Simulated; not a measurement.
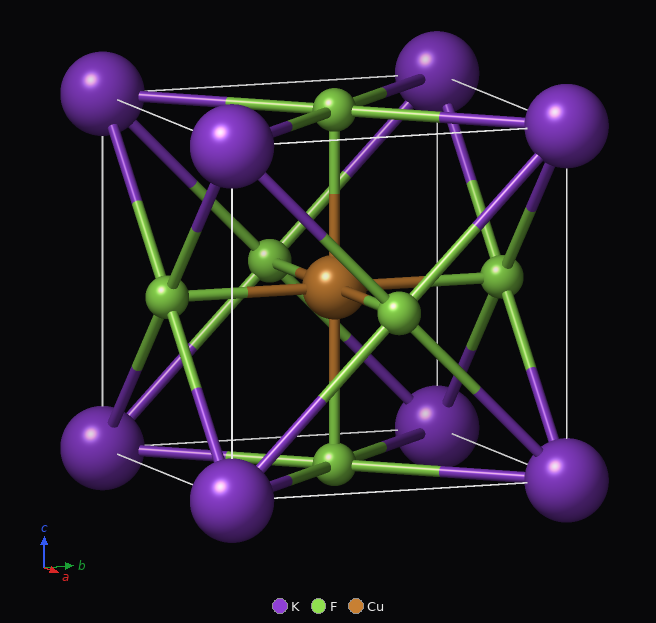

The figure gives a ball-and-stick picture of the atoms, viewed slightly off an axis. Atoms at the boundary of the simulation cell (the box) are drawn once for each face, edge or corner they touch.

```
CELL_PARAMETERS angstrom
4.11759 0.00000 0.00000
0.00000 4.11759 0.00000
0.00000 0.00000 4.11759
ATOMIC_POSITIONS crystal
K 0.00000 0.00000 0.00000
F 0.00000 0.50000 0.50000
F 0.50000 0.00000 0.50000
F 0.50000 0.50000 0.00000
Cu 0.50000 0.50000 0.50000
```

The numbers come from an electronic-structure code, DFT, PAW plane waves, revPBE+U, spin-orbit, using 420 eV cutoff, a 6×6×6 sampling of the Brillouin zone, cold smearing of 0.27 eV, U_eff = 1.21 eV on Cu d, spinor wavefunctions. The state is ferromagnetic.

Question: What does a Bader analysis give?

Answer: K +0.90 e; Cu +1.33 e; F -0.74 e.

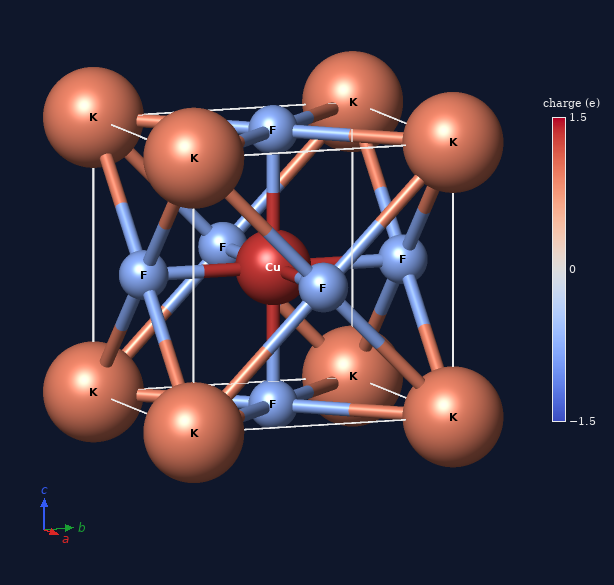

The atoms coloured by those charges.

Provenance: a generated cell, made by putting these elements into a known structure type (the compound may or may not exist in this form); not relaxed. A calculation with the program used it as input.

Time and hardware: the run behind this (5 atoms in its input) took 2.7 min of wall time on 2 threads (processor not recorded). The program was a development build.
